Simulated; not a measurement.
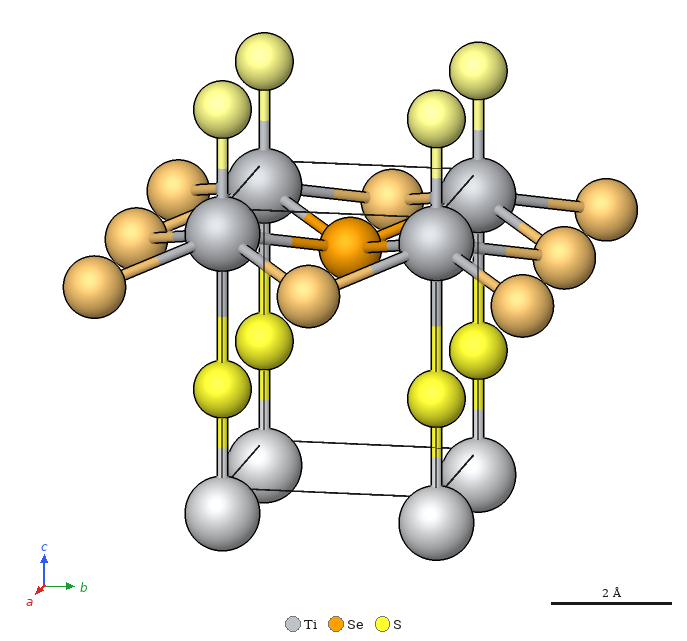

Crystal structure, ball-and-stick style, seen slightly off an axis. Lines trace the edges of the conventional unit cell. Neighbours across the faces are drawn wherever a bond reaches them, in fainter colours. Cell: a = 3.64 Å, b = 3.64 Å, c = 4.79 Å, α = 90.00°, β = 90.00°, γ = 90.00°.

The model was built from a random cell made by a generator, so it need not be a real form of the compound. Earlier steps of the study may have refined or changed the cell and positions. It was run through an electronic-structure code as a DFT input.

### Characterise what is shown.

The stoichiometry is TiSeS. Space group: P4mm (No. 99). Lattice: primitive tetragonal. Counting shared atoms by their share gives 1 Ti, 1 Se, 1 S, or 3 atoms. As the bonds are drawn, the neighbour counts come to Ti 6, Se 4 and S 2.

Results below were computed with an electronic-structure code, DFT PBE, scalar-relativistic, plane waves, PAW; the settings were wavefunction cutoff 420 eV, k-mesh 12×12×10, Gaussian smearing of 0.1 eV, no spin polarisation.

### Classify it as metallic or gapped, with the value.

A metal: bands cross the Fermi level.

### What does a Bader analysis give?

Ti +1.60 e; Se -0.87 e; S -0.72 e.

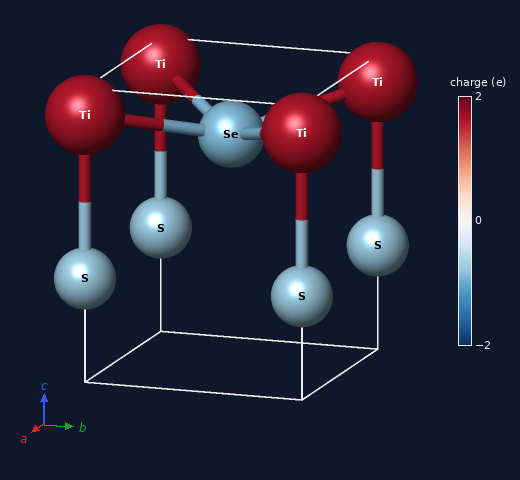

The atoms coloured by those charges. The run's cell of 3 atoms is drawn.

### Can this geometry be taken as optimised?

Yes. All forces vanish to within 0.01 eV/Å. The pressure is 0.0 GPa, close to zero.

Run time: the PBE single point behind this (3 atoms in its input) needed 89 s on one thread of Intel Xeon at 2.7 GHz, with a peak memory of 0.57 GiB. Command: `dft run input.yaml --threads 1 --pin off --max-ram 2560MiB --backend cpu --events-out ev --progress --plain --runs-dir out`. The host was shared with other jobs. The program was a development build.
